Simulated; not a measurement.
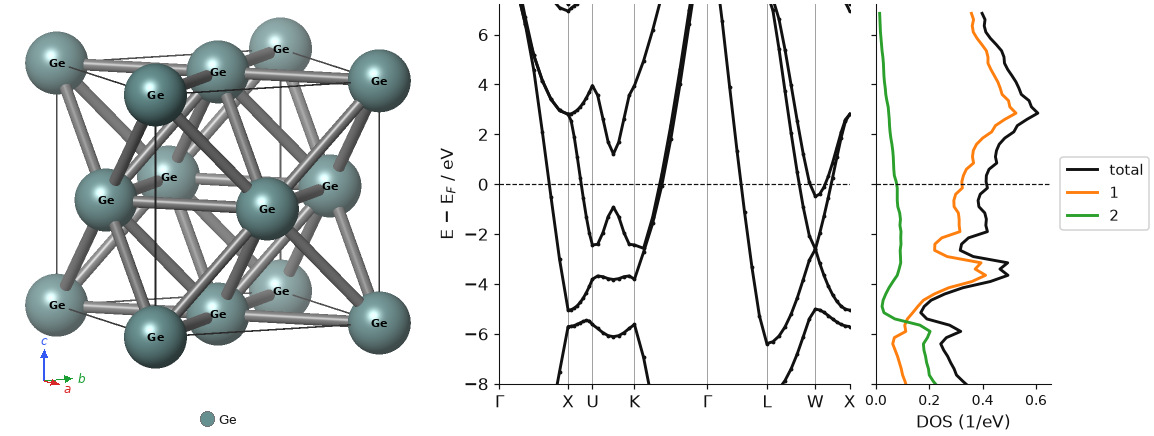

Band structure and density of states, beside the structure. Energies are counted from the Fermi level. The path runs straight from each named point to the next. The partial curves are projected on Löwdin-orthogonalised atomic shells.

System: Ge, space group Fm-3m, 1 atom in the cell.

Computed with an electronic-structure code: DFT with r2SCAN, PAW plane waves, no spin polarisation, 14×14×14 k mesh, 500 eV cutoff, Fermi-Dirac smearing of 0.068 eV.

### Assign each number in the legend. The candidates: Ge 4p, Ge 4s.

1 is Ge 4p; 2 is Ge 4s.

### Is there a gap at the Fermi level?

A metal: 3 bands cross the Fermi level along this path.

The structure was built from a prototype or by substitution, so it need not be a known phase. The cell is at 6 GPa in this functional.

Time and hardware: the run behind this took 5.8 s of wall time on one thread (processor not recorded). The program was a development build.
